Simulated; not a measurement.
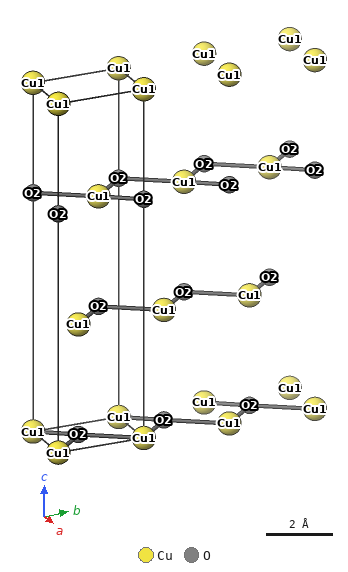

Solid CuO (a generated structure, set up in R3m) (coarse preliminary run), before the relaxation. The picture is a ball-and-stick view of the conventional cell (3 times the calculation's cell), repeated 1 × 3 × 1 with one cell outlined, seen slightly off an axis. Lengths and directions refer to the drawn axes.

All numbers below come from DFT PBE+D3(BJ), scalar-relativistic, plane waves, PAW.

Input
```yaml
crystal:
  lattice:
    - [1.76987803, 1.02183956, 3.60594989]
    - [-1.76987803, 1.02183956, 3.60594989]
    - [0.0, -2.04367912, 3.60594989]
  atoms:
    - { symbol: Cu, position: [0.0, 0.0, 0.0], spin: 1.0 }
    - { symbol: O, position: [0.31545086, 0.31545086, 0.31545086] }
basis:
  ecutwfc: 420
kpoints:
  mp_grid: { grid: [6, 6, 6] }
hamiltonian:
  xc: pbe
  dispersion: d3bj
scf:
  occupations: { method: gaussian, width: 0.1 }
  lower_state_search: "off"
output:
  forces: true
  stress: true
  eigenvalues: true
  populations: true
magnetization:
  spin_polarized: true
relax:
  adjacent_minimum: "off"
  f_tol: 0.04
  max_steps: 70
  cell: { stress_tol: 0.4 }
```

Command:
```bash
dft run input.yaml --threads 1 --pin off --max-ram 2560MiB --backend cpu --events-out ev --progress --plain --runs-dir out
```

What does the optimiser find from here?

After 12 accepted moves (14 points after the start) the energy has fallen by 1.060 eV per cell of the calculation. The largest force component goes from 0.48 to under 0.0001 eV/Å. Pressure: −16.76 GPa at the start and −0.01 GPa at the end. At 2 points the geometry stayed and the basis and grid were re-selected for the new cell (energy shift of 10.3 meV per cell of the calculation at most each time). The largest moves relative to the cell, 0.25 Å, are those of Cu1 and O2. Cu1 goes along −c. By element the largest moves are Cu 0.25 Å, O 0.25 Å. Cell: a = b 3.540 → 3.172 Å (−10.4 %), c 10.818 → 7.769 Å (−28.2 %). Volume −42.3 %. Some distances before and after: Cu1–O2 3.413 → 1.942 Å, Cu1–O2 (another image) 2.053 → 1.942 Å. New bonds form: Cu1–O2 (3.41 → 1.94 Å). Among the angles between lasting bonds that change: O2–Cu1–O2 119.1° → 109.5°, Cu1–O2–Cu1 119.1° → 109.5°. The space group (tolerance 0.01 Å) goes from R3m (No. 160) to F-43m (No. 216). The program noted that the starting moments weren't kept. The run may lie on a higher electronic state than the lowest, so the end point isn't shown to be the ground-state structure. The run took 3 min on 1 thread of Arm Neoverse N1, on a shared host, peak memory 0.33 GiB.

The structure at the end:

```
CELL_PARAMETERS angstrom
1.58600 0.91568 2.58968
-1.58600 0.91568 2.58968
0.00000 -1.83135 2.58968
ATOMIC_POSITIONS crystal
Cu 0.03272 0.03272 0.03272
O 0.28274 0.28274 0.28274
```

After the run, drawn alike:

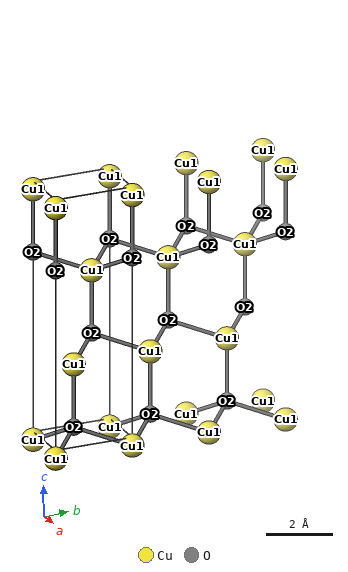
